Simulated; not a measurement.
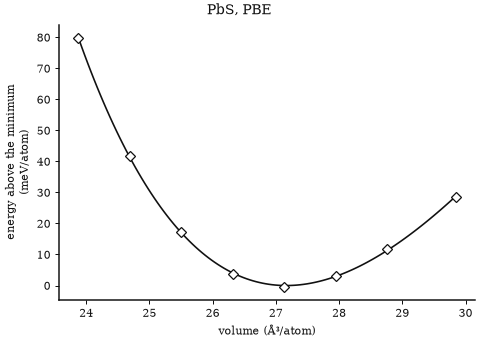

The plot gives the computed energy above the minimum against volume for PbS, space group I4mm (No. 107) (cell built by us, not taken from a database).

Structure:
```yaml
crystal:
  lattice:
    - [-2.12453, 2.12453, 3.00541]
    - [2.12453, -2.12453, 3.00541]
    - [2.12453, 2.12453, -3.00541]
  atoms:
    - { symbol: Pb, position: [0.25231, 0.25231, 0.00000] }
    - { symbol: S, position: [0.74769, 0.74769, 0.00000] }
```

Calculation: third-order Birch-Murnaghan fit to density functional energies at scaled volumes of the given relaxed cell, shape and atoms relaxed at each volume (as far as symmetry leaves them free); energies count from the fitted minimum; plane waves with PAW datasets, Γ-centred k mesh. Level: PBE, no spin polarisation.

```tsv
setting	value
wave cutoff	420 eV
k mesh	12×12×12
occupations	Gaussian
smearing width	0.02 eV
```

From this curve and the settings, what does the calculation give for the pressure and gap on the k mesh at the same points?

The pressure falls from 8.81 GPa at volume 23.875 Å³/atom to −2.81 GPa at 29.844 Å³/atom, and changes sign near 27.1 Å³/atom. The gap on the k mesh stays open and runs from 0.016 eV at volume 23.875 Å³/atom to 1.276 eV at 29.844 Å³/atom.

```tsv
volume (Å³/atom)	pressure (GPa)	gap on the k mesh (eV)
23.875	8.81	0.016
24.689	6.08	0.135
25.503	3.71	0.270
26.317	1.70	0.389
27.131	-0.01	0.500
27.945	-1.27	0.697
28.759	-2.08	0.962
29.844	-2.81	1.276
```

Caveats: a crossing between the sampled k points may be missed; structure snapped to symmetry.

Wall times with 2 atoms in the input, where recorded: PBE fixed-volume relaxation (7 runs), 16 s to 2 min each; PBE cell relaxation, 62 s. They ran on one thread of Arm Neoverse V1. Launch command: `dft run input.yaml --threads 1 --pin off --max-ram 2560MiB --backend cpu --events-out ev --progress --plain --runs-dir out`. Each time covers all that its run computed. The hosts were shared, and the program was a development build.
